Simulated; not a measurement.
# PtS: what the fields show

Input

```
crystal:
  lattice:
    - [0.0, 2.719868368, 2.719868368]
    - [2.719868368, 0.0, 2.719868368]
    - [2.719868368, 2.719868368, 0.0]
  atoms:
    - { symbol: Pt, position: [0.5, 0.5, 0.5] }
    - { symbol: S, position: [0.0, 0.0, 0.0] }
hamiltonian:
  xc: pbe
  pseudopotentials: { kind: paw }
kpoints:
  mp_grid: { grid: [9, 9, 9] }
scf:
  occupations: { method: fermi_dirac, width: 0.05 }
output:
  forces: true
  stress: true
  eigenvalues: true
  write_density: true
  write_potential: true
  elf: true
  volumetric_format: npy
```

Run with:

```sh
dft run input.yaml --threads 2 --pin off --max-ram 5632MiB --backend cpu --events-out ev --progress --plain --runs-dir out
```

Below, planes, directions and counts refer to the conventional cell (a = 5.44 Å, b = 5.44 Å, c = 5.44 Å, α = 90.00°, β = 90.00°, γ = 90.00°).

Space group Fm-3m; a generated structure, not necessarily the stable one; built by placing these elements on a known structure type; computed pressure about −19 GPa in this cell.

All numbers below come from an electronic-structure code, Kohn-Sham DFT of a periodic cell, PBE, built-in PAW.

Core electrons are frozen (PAW), and the valence fields are smoothed inside the atomic spheres.

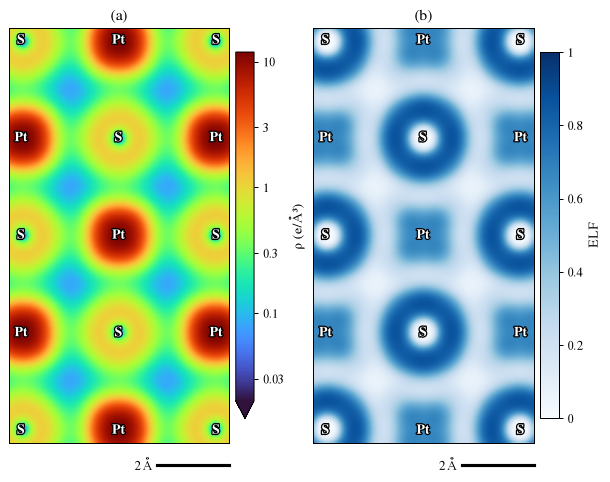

Figure 1. (a) valence charge density (pseudo); (b) ELF on the (010) plane of the conventional cell.

What does the map show?

Answer.
- Atoms in the plane: Pt and S.
- Pt–S (2.72 Å): ρ is about 0.34 e/Å³ halfway; the ELF peaks at about 0.85 in the valence shell of S, 0.8 Å from its nucleus, and drops to about 0.20 between the two atoms.
- Between the atoms the lowest density in this plane is 0.08 e/Å³.
- The features right at Pt lie inside the PAW spheres, where the map follows smoothed inner orbitals and isn't to be read closely.

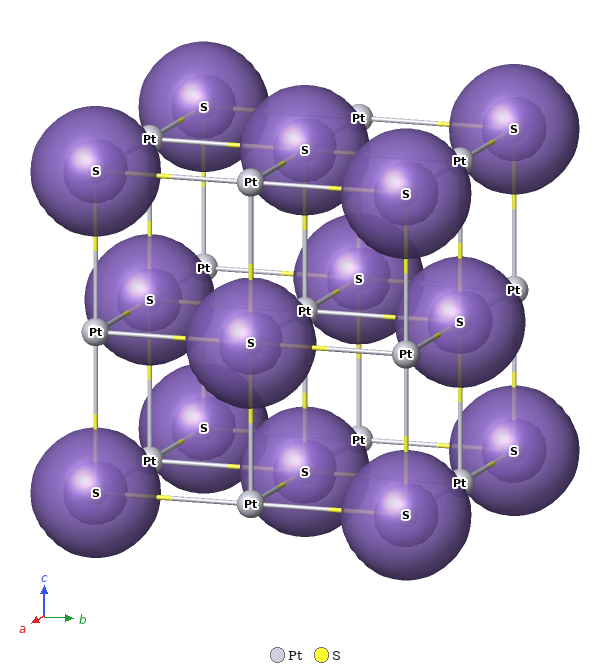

Figure 2. Isosurface of the ELF at 0.7 (purple), seen slightly off an axis. Core shells and regions of very low density are left out. Sticks mark near contacts.

What do the ELF domains correspond to?

Answer. The ELF exceeds this value in four regions wrapped around S (the valence shell of each), counted in one cell of 8 atoms. Regions shared between cells count once.

Metal or insulator at this level of theory?

Answer. It has no gap at the Fermi level in this calculation; for some compounds with open d or f shells that is a failure of the functional, or of the magnetic order tried, and not a property.
